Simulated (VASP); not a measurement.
System: GaN.

```
CELL_PARAMETERS angstrom
0.00000 -2.10852 -2.10852
0.00000 2.10852 -2.10852
3.96527 0.00000 0.00000
ATOMIC_POSITIONS crystal
Ga 0.50000 0.50000 0.50000
Ga 0.00000 0.00000 0.00000
N 0.50000 0.50000 0.00000
N 0.00000 0.00000 0.50000
```

Space group I4/mmm; started from the rocksalt prototype, which need not be the ambient phase; changed on purpose from its base cell (uniaxial x strain -6.0%); computed pressure about 21 GPa in this cell.

The calculation used VASP, DFT, r2SCAN, plane waves, PAW.

Q: What can the converged valence pseudo-density and electron localisation function tell about the bonding?

A: Ga–N (1.98 Å): ρ is about 0.67 e/Å³ halfway; the ELF peaks at about 0.85 in the valence shell of N, 0.6 Å from its nucleus, and is about 0.45 at the midpoint.

Q: Does the calculation give a band gap?

A: It is gapped, with a Kohn–Sham gap of 1.2 eV on the k-point mesh (the band edges may lie off the mesh, which would make the gap smaller).

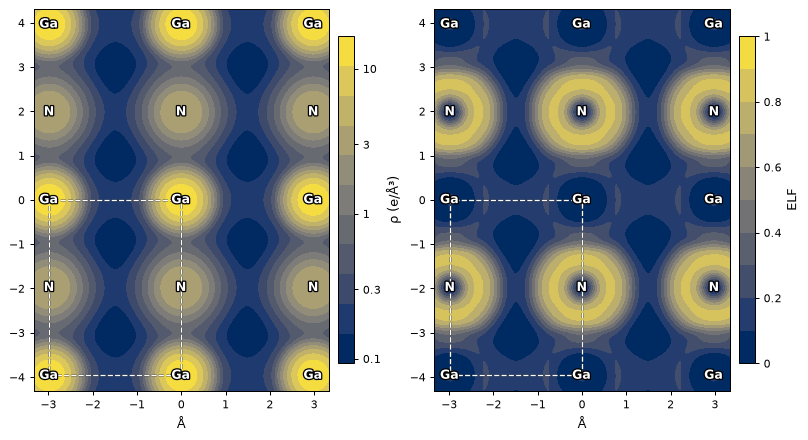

Computed valence pseudo-density and electron localisation function on the (100) plane of the conventional cell, in this order. 

Core electrons are frozen (PAW), and the valence fields are smoothed inside the atomic spheres.

Run time: the r2SCAN single point behind this (2 atoms in its input) needed 1.8 min on one MPI rank of Intel Xeon Platinum 8488C. Command: `mpirun -np 1 vasp_std`. The host was shared with other jobs, which can slow a run.
